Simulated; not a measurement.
System: GaO, space group P-6m2 (No. 187) (cell built by us, not taken from a database).

Input file:
```
crystal:
  lattice:
    - [3.0498921063, 0.0, 0.0]
    - [-1.5249460532, 2.6412840428, 0.0]
    - [0.0, 0.0, 12.1439865981]
  atoms:
    - { symbol: Ga, position: [0.3333333333, 0.6666666667, 0.3996725104] }
    - { symbol: Ga, position: [0.3333333333, 0.6666666667, 0.6003274896] }
    - { symbol: Ga, position: [0.0, 0.0, 0.1003507901] }
    - { symbol: Ga, position: [0.0, 0.0, 0.8996492099] }
    - { symbol: O, position: [0.6666666667, 0.3333333333, 0.1599108481] }
    - { symbol: O, position: [0.6666666667, 0.3333333333, 0.8400891519] }
    - { symbol: O, position: [0.0, 0.0, 0.3397688569] }
    - { symbol: O, position: [0.0, 0.0, 0.6602311431] }
basis:
  ecutwfc: 420
kpoints:
  mp_grid: { grid: [12, 12, 4] }
hamiltonian:
  xc: pbe
scf:
  occupations: { method: fixed }
output:
  eigenvalues: true
phonons:
  method: dfpt
  dielectric: true
  rigid_motions: translations
  eigenvectors: true
```

Run as:
```bash
dft run input.yaml --threads 2 --pin off --max-ram 6144MiB --backend cpu --events-out ev --progress --plain --runs-dir out
```

How it was computed, with an electronic-structure code: harmonic phonon frequencies at the zone centre with atoms at rest in the given cell, without the long-range term of polar modes, the three translations left out, imaginary frequencies are negative; plane waves with PAW datasets, Γ-centred k mesh. Level: PBE, no spin polarisation.

wave cutoff 420 eV; k mesh 12×12×4; occupations fixed; pressure 10 GPa; phonon method linear response.

Describe the result: the zone-centre optical phonon frequencies (the three acoustic modes are left out).

No frequency is imaginary, so the structure is stable to these displacements (zone-boundary modes weren't tested here). The highest mode lies at 534.0 cm⁻¹ (without the field of polar modes). The optical modes lie at 56.8 (×2), 71.5 (×2), 88.7 (×2), 92.4, 220.5, 244.1, 377.6, 495.6 (×4), 506.7, 509.4 (×4), 524.3, 534.0 cm⁻¹.

```json
{"frequency (cm⁻¹)": "56.8"}
{"frequency (cm⁻¹)": "56.8"}
{"frequency (cm⁻¹)": "71.5"}
{"frequency (cm⁻¹)": "71.5"}
{"frequency (cm⁻¹)": "88.7"}
{"frequency (cm⁻¹)": "88.7"}
{"frequency (cm⁻¹)": "92.4"}
{"frequency (cm⁻¹)": "220.5"}
{"frequency (cm⁻¹)": "244.1"}
{"frequency (cm⁻¹)": "377.6"}
{"frequency (cm⁻¹)": "495.6"}
{"frequency (cm⁻¹)": "495.6"}
{"frequency (cm⁻¹)": "495.7"}
{"frequency (cm⁻¹)": "495.7"}
{"frequency (cm⁻¹)": "506.7"}
{"frequency (cm⁻¹)": "509.4"}
{"frequency (cm⁻¹)": "509.4"}
{"frequency (cm⁻¹)": "509.4"}
{"frequency (cm⁻¹)": "509.4"}
{"frequency (cm⁻¹)": "524.3"}
{"frequency (cm⁻¹)": "534.0"}
```

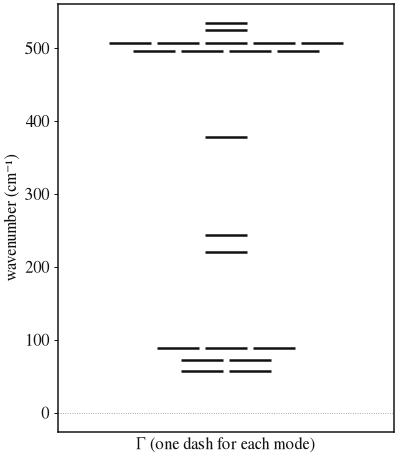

Keep in mind: response not fully shown to be converged on the k mesh; gap may have closed between mesh points; weakly bound, no dispersion correction.

Time and hardware: the PBE phonon run behind this needed 7.1 min of wall time on 2 threads of Intel Xeon 6975P-C (Granite Rapids), with a peak memory of 3.1 GiB. The host was shared, so the time is rough. The program was a development build.
